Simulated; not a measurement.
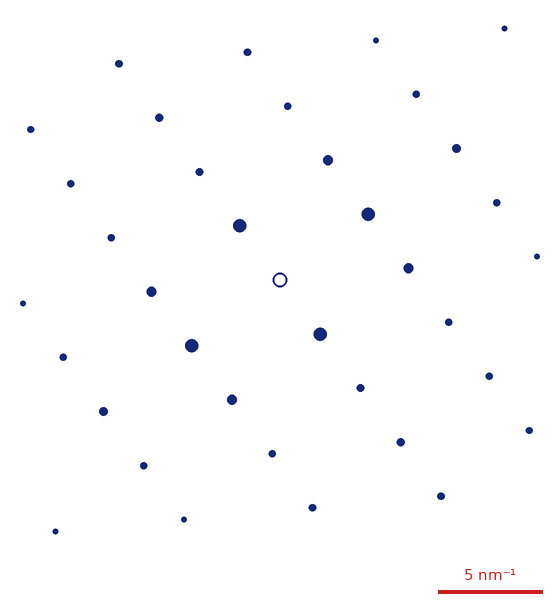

Simulated selected-area electron diffraction pattern (200 kV, kinematic approximation, thin crystal, B = 0.3 Å² for all atoms).

Q: Describe the geometry of this pattern.

A: The spots form a rectangular net whose two shortest vectors correspond to d = 3.08 Å and 1.88 Å, 90.0° apart.

Q: What is the point symmetry of the pattern, intensities included?

A: 2mm.

Q: Which crystal and zone produced it?

A: This cannot be fixed from one zone alone; the pattern is [211] of PbO2, space group Fm-3m (No. 225), a = 5.330 Å. The net vectors are -1 1 1 and 0 -2 2. Structure: the input geometry of an electronic-structure calculation (not necessarily at equilibrium); the starting structure was generated, so it need not be a known form of this composition.

Cost: the PBEsol single point behind this (3 atoms in its input) took 2.1 s of wall time on 4 threads (processor not recorded). The program was a development build.
